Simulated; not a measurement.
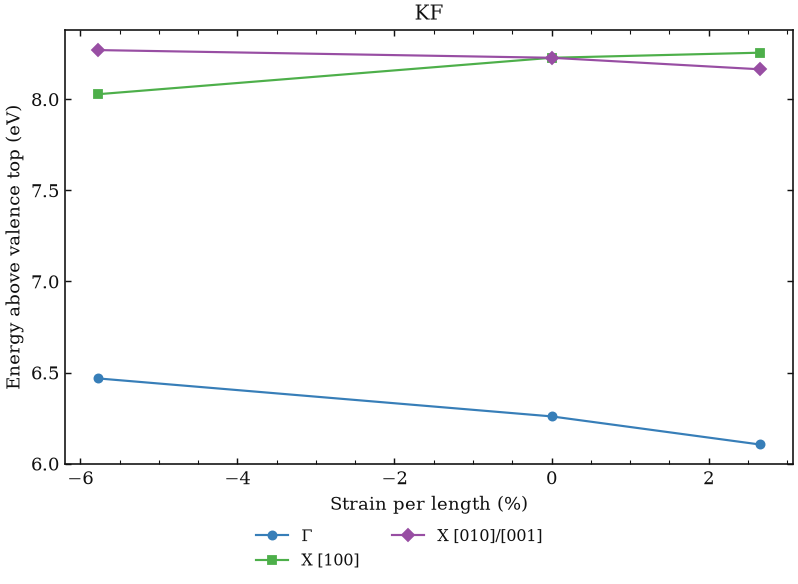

Lowest conduction level at each named k point, counted from the valence-band top at Γ.

System: rocksalt KF, space group Fm-3m (No. 225), 2 atoms in the primitive cell, relaxed with r2SCAN; unstrained, cubic a = 5.318 Å. The cell is strained along x with the other two lengths held; symmetry fixes the atoms. Points keep the names of the unstrained cell; those that the strain makes unlike carry their directions on the cubic axes x, y, z. Method: PBE, built-in PAW set, no spin polarisation, no spin-orbit coupling, 8×8×8 k mesh, 420 eV cutoff, Fermi-Dirac smearing of 0.02 eV.

How does the strain split the X points of the conduction band?

Answer. Unstrained, the X points are equivalent. At −5.77 % the lowest conduction level is 8.03 eV at X [100] and 8.27 eV at X [010]/[001] above the valence top, a splitting of 0.24 eV, or 42 meV for each 1 % of strain on average.

Which of these conduction levels is lowest, and does that change?

Answer. The lowest is the one at Γ, over the whole range, so among these points the gap stays direct.

The values:
```
 strain  Γ (eV)  X [100] (eV)  X [010]/[001] (eV)
−5.77 %    6.47          8.03                8.27
    0 %    6.26          8.23                8.23
+2.65 %    6.11          8.26                8.16
```

The strain splits the threefold valence top at Γ, and levels count from its highest part. LDA, GGA and most meta-GGA functionals understate gaps.

Timing: 3 timed runs behind this (PBE single point; inputs of 2 atoms) needed 0.58 to 3.5 s of wall time each, on 2 to 4 threads of Arm Neoverse N1 (where recorded). Some hosts were shared, and the program was a development build.
